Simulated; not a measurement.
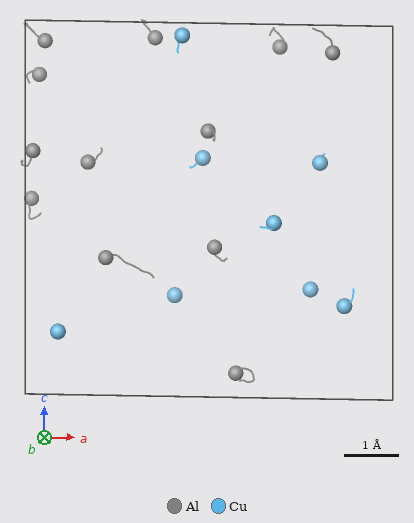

Molecular dynamics of an amorphous cell of composition Al3Cu2 (20 atoms in the cell), 72 fs long. Lines trace each atom's path, in the colour of its element; spheres stand at the starting positions. Seen along the b axis in the simulation cell.

All numbers below come from DFT PBEsol, scalar-relativistic, plane waves, PAW. Settings: plane-wave cutoff 320 eV; k-point mesh 1 × 1 × 1; Fermi-Dirac smearing 0.148 eV; volume 1.16 times that of the reference cell; set temperature 1720 K; time step 3 fs.

**What do the traces tell about the motion?**

Root-mean-square distances from the starting positions over the second half, with the common drift of all atoms taken out: Al 0.48 Å, Cu 0.26 Å. The run lasts only 72 fs, too short to tell vibration from diffusion. The mean temperature in the second half is 1611 K (standard deviation 114 K). The potential energy still changes at the end, so equilibrium isn't shown. The potential energy in the second half lies on average 54.2 meV per atom below the first frame. The mean pressure there is 1.5 GPa.

Limits of the set-up: the k-point mesh may be coarse for a cell with partly filled bands; the cutoff lies below the recommended one; the periodic images lie only 6.9 Å apart, so the values are limited by the cell's size.

The PBEsol dynamics run behind this (20 atoms in its input) took 96 s on 2 threads of Intel Xeon at 2.5 GHz (Skylake/Cascade Lake), with a peak memory of 0.47 GiB. Command: `dft run input.yaml --threads 2 --pin off --max-ram 5120MiB --backend cpu --events-out ev --progress --plain --runs-dir out`. The host was shared with other jobs. The program was a development build.
